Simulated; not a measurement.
System: Ta, space group Pm-3m (No. 221).

Starting cell:
```cif
data_structure
_symmetry_space_group_name_H-M 'P 1'
_symmetry_Int_Tables_number 1
_cell_length_a 2.7422
_cell_length_b 2.7422
_cell_length_c 2.7422
_cell_angle_alpha 90.000
_cell_angle_beta 90.000
_cell_angle_gamma 90.000
_cell_volume 20.62
loop_
_atom_site_label
_atom_site_type_symbol
_atom_site_fract_x
_atom_site_fract_y
_atom_site_fract_z
_atom_site_occupancy
Ta1 Ta 0.00000 0.00000 0.00000 1
```

Computed with an electronic-structure code: plane-wave DFT, scalar-relativistic PAW made under PBE with cores redone for the functional, no dispersion; the given relaxed cell is scaled uniformly, energy at zero smearing counts from the unscaled cell, pressure at the given Fermi-Dirac smearing is positive in compression. Level: PBE, no spin polarisation.

wave cutoff 420 eV; smearing width 0.1 eV; k mesh 13×13×13.

V(given) is 20.62 Å³/atom.

Describe the result: the energy change per atom and pressure against V/V(given). The V/V(given) takes the values 0.88, 0.92, 0.96, 1.00, 1.04, 1.08, 1.12.

A third-order Birch–Murnaghan fit gives V0 = 20.59 Å³/atom, B0 = 144 GPa and B′ = 3.9. The energy change per atom is 160 meV at V/V(given) 0.88 and 113 meV at 1.12; the lowest computed point is at V/V(given) 1.00 (0 meV), and no other minimum shows. The pressure falls from 23.44 GPa at V/V(given) 0.88 to −12.94 GPa at 1.12, and changes sign near 1.00.

```json
{"V/V(given)": "0.88", "energy change per atom (meV)": "160", "pressure (GPa)": "23.44"}
{"V/V(given)": "0.92", "energy change per atom (meV)": "65", "pressure (GPa)": "13.99"}
{"V/V(given)": "0.96", "energy change per atom (meV)": "15", "pressure (GPa)": "6.29"}
{"V/V(given)": "1.00", "energy change per atom (meV)": "0", "pressure (GPa)": "-0.01"}
{"V/V(given)": "1.04", "energy change per atom (meV)": "15", "pressure (GPa)": "-5.19"}
{"V/V(given)": "1.08", "energy change per atom (meV)": "54", "pressure (GPa)": "-9.44"}
{"V/V(given)": "1.12", "energy change per atom (meV)": "113", "pressure (GPa)": "-12.94"}
```

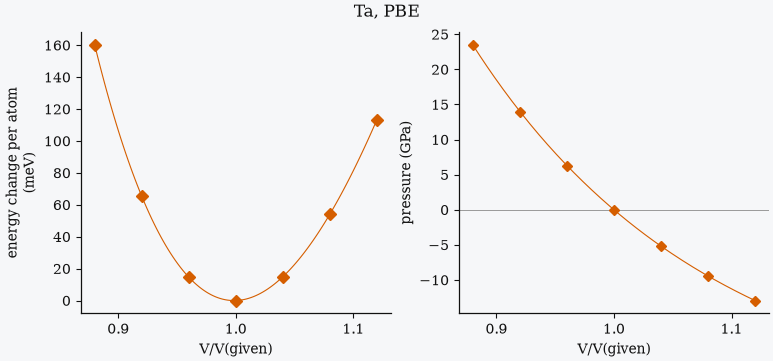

Cost: 7 timed runs behind this (PBE equation of state) took 1.2 to 2.3 s of wall time each (median 1.9 s), on one thread of Intel Xeon Platinum 8259CL (Skylake/Cascade Lake). Launch command: `dft run input.yaml --threads 1 --pin off --max-ram 3584MiB --backend cpu --events-out ev --progress --plain --runs-dir out`. The hosts were shared with other jobs. The program was a development build.
